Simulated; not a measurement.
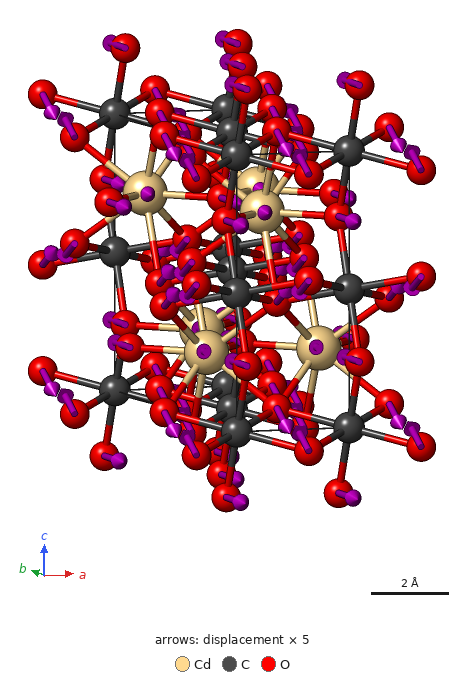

This is a relaxation of crystalline CdCO₃ (built on the NaFeF3-63 type type). The starting structure is drawn; purple arrows show the displacements (the part carried along by the change of the cell is left out), 5 times their true length.

Style: ball-and-stick. Shown: the conventional cell (2 times the calculation's cell), slightly off an axis. Lengths and directions refer to the drawn axes.

Computed with an electronic-structure code, DFT, PBEsol, plane waves, PAW. (plane-wave cutoff 420 eV; k-point mesh 8 × 8 × 4; occupations fermi dirac; smearing width 0.03 eV; no spin polarisation; cell and atoms relaxed; force threshold 0.01 eV/Å; at most 120 steps)

### Atoms of which element are displaced furthest, and by how much?

Oxygen: up to 0.32 Å, against 0.11 Å for cadmium.

### What happened in the run?

The largest moves relative to the cell, 0.32 Å, are those of O atoms. By element the largest moves are O 0.32 Å, Cd 0.11 Å. C stays in place. Cell: a 3.111 → 2.564 Å (−17.6 %), b 10.147 → 9.875 Å (−2.7 %), c 7.318 → 6.612 Å (−9.6 %). Volume −27.6 %. Among the contacts that change: Cd–Cd 3.111 → 2.564 Å, C–O 2.094 → 1.695 Å, C–O 2.026 → 1.735 Å, Cd–O 2.563 → 2.324 Å. Bond angles that change, for instance: Cd–O–Cd 85.5° → 69.4°, Cd–O–Cd 80.5° → 64.6°, Cd–O–Cd 106.2° → 97.5°. The space group stays Cmcm (No. 63). Over 13 accepted moves (16 points after the start) the energy falls by 657 meV per atom. The largest force component goes from 1.7 to 0.004 eV/Å. The pressure goes from −27.76 to −0.01 GPa. At 3 points the geometry stayed and the basis and grid were re-selected for the new cell (energy shift of 4.9 meV per atom at most each time). The run took 80 s on 4 threads of Arm Neoverse V1, with other jobs on the host, peak memory 0.65 GiB.
